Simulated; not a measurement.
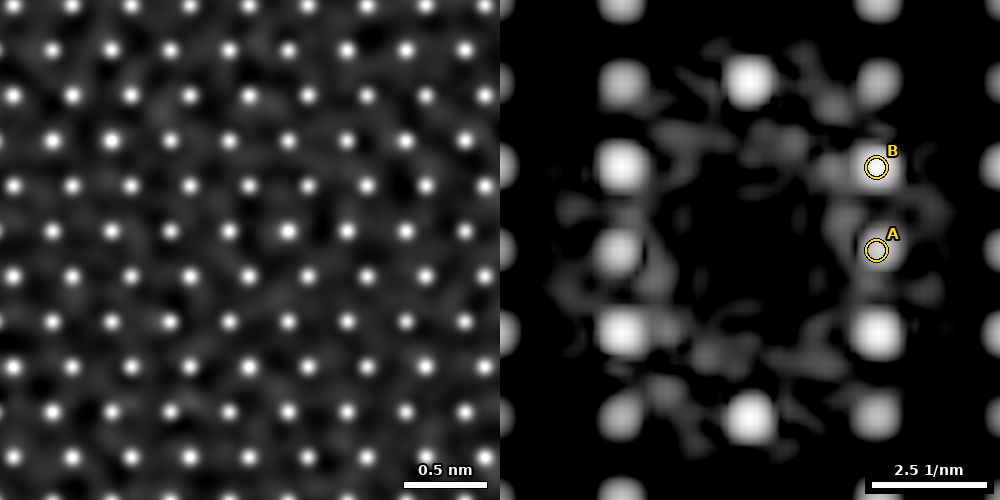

Z-contrast image of a crystal. Simulated incoherent Z contrast: every atom adds Z^1.7 spread by a probe of 0.83 Å full width; channelling and multiple scattering are left out. The speckle of an amorphous layer was added.

The right panel is the modulus of the image's Fourier transform on a logarithmic scale.

Which lattice spacings do the marked spots stand for, and what angle do A and B enclose?

Answer. A: 3.6 Å, B: 3.0 Å; A and B enclose about 33°.

The crystal is SnO (P6_3mc, No. 186) along [100]; the spots are (0 -1 0) and (0 -1 -1). Model: coordinates from a relaxation with DFT, PAW plane waves, pbe; the starting structure was generated, so it need not be a known form of this composition.

Run time: the run behind this (4 atoms in its input) took 2.4 min (wall time) on 2 threads of Arm Neoverse V1, with a peak memory of 0.42 GiB. The host was shared with other jobs. The program was a development build.
